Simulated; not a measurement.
# ThN (rocksalt): a single-point run

Aim: a sound single-point run of ThN (rocksalt). The structure is shown as the input types it.

Program: an electronic-structure code. Level of theory: DFT r2SCAN, scalar-relativistic, plane waves, PAW. These are calculated values, not measurements.

**1. Starting point**

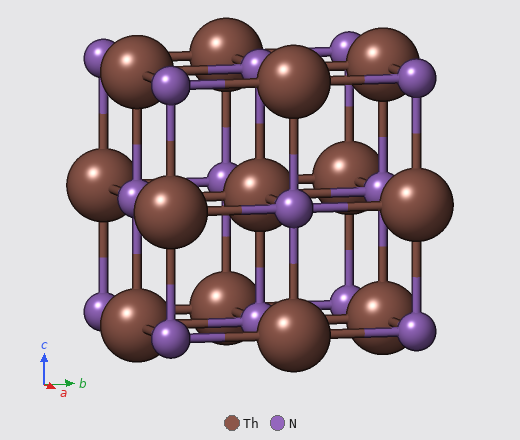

Start, viewed slightly off an axis; thorium brown, nitrogen purple. Atoms on the faces are drawn again on the opposite ones. The cell drawn here is the conventional one, which holds 4 of the cells typed in the input.

As a file:

```xyz
2
Lattice="0.0000 2.5846 2.5846 2.5846 0.0000 2.5846 2.5846 2.5846 0.0000" Properties=species:S:1:pos:R:3 pbc="T T T"
Th    2.5846    2.5846    2.5846
N     0.0000    0.0000    0.0000
```

**2. The run**

Input file input.yaml:

```yaml
crystal:
  lattice:
    - [0.0, 2.5846234651, 2.5846234651]
    - [2.5846234651, 0.0, 2.5846234651]
    - [2.5846234651, 2.5846234651, 0.0]
  atoms:
    - { symbol: Th, position: [0.5, 0.5, 0.5], spin: 2.0 }
    - { symbol: "N", position: [0.0, 0.0, 0.0] }
basis:
  ecutwfc: 500
  ecutrho_ratio: 4
kpoints:
  mp_grid: { grid: [12, 12, 12] }
hamiltonian:
  xc: r2scan
scf:
  occupations: { method: gaussian, width: 0.05 }
  max_iter: 60
output:
  forces: true
  stress: true
```

On the command line:

```
$ dft run input.yaml --threads 2 --pin off --max-ram 2662MiB --backend cpu --events-out ev --progress --plain --runs-dir out
```

**Question.** How will this run end, and is anything wrong with its input?

The run ended at the input check. Its message: «inconsistent input (magnetization.spin_polarized): false but per-atom `spin:`, `per_species`, `initial_magnetization`, `magnetic_field`, or `spin_locking` is set»

Starting moments are given, but spin polarisation is off.

Fix: switch spin polarisation on, or remove the moments.

The run behind this (2 atoms in its input) lasted 0.02 s of wall time on 2 threads (processor not recorded). The program was a development build.
